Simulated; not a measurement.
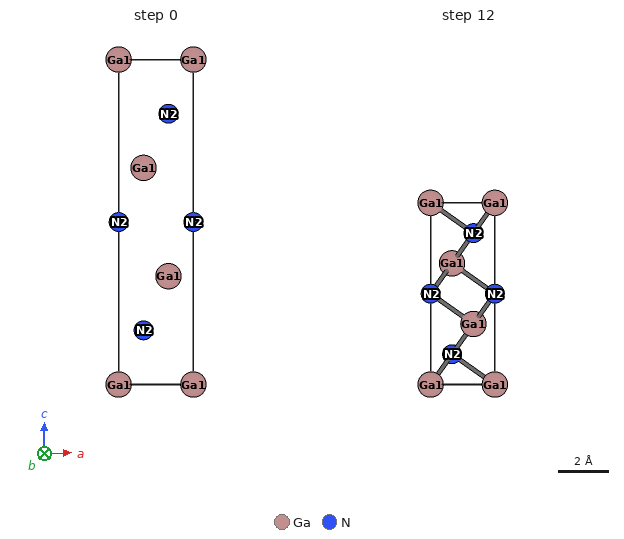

The structure of crystalline GaN (a generated structure, set up in R-3m) (coarse preliminary run) before (left) and after (right) a relaxation, at one scale.

The picture is a ball-and-stick view of the conventional cell (3 times the calculation's cell), seen along the b axis. Lengths and directions refer to the drawn axes.

Method: DFT PBE, scalar-relativistic, plane waves, PAW. Settings: plane-wave cutoff 420 eV; k-point mesh 6 × 6 × 6; occupations gaussian; smearing width 0.1 eV; collinear spin; cell and atoms relaxed; force threshold 0.04 eV/Å; at most 70 steps.

Question: Summarise the run.

Answer: The atoms keep their places relative to the cell (all moves are under 0.005 Å). The drawn cell changes as follows: a = b 3.514 → 3.019 Å (−14.1 %), c 13.225 → 7.395 Å (−44.1 %); the volume changes by −58.7 %. Near-neighbour distances that change, for instance: Ga1–N2 2.996 → 2.135 Å. New near contacts form: Ga1–N2 (3.00 → 2.13 Å). The space group (tolerance 0.01 Å) goes from R-3m (No. 166) to Fm-3m (No. 225). After 11 accepted moves (12 points after the start) the energy has fallen by 2276 meV per atom. All forces vanish by symmetry, so only the cell relaxes. The pressure goes from −8.51 to −0.36 GPa. The SCF was repeated once at an unchanged geometry on a basis and grid sized afresh for the cell, which shifted the energy by 4.1 meV per atom at most. The program noted that the starting moments weren't kept.

Run time: the PBE cell relaxation behind this (2 atoms in its input) took 46 s of wall time on one thread of Arm Neoverse V2, with a peak memory of 0.34 GiB. The command was `dft run input.yaml --threads 1 --pin off --max-ram 2048MiB --backend cpu --events-out ev --progress --plain --runs-dir out`. The host was shared, so the time is rough. The program was a development build.
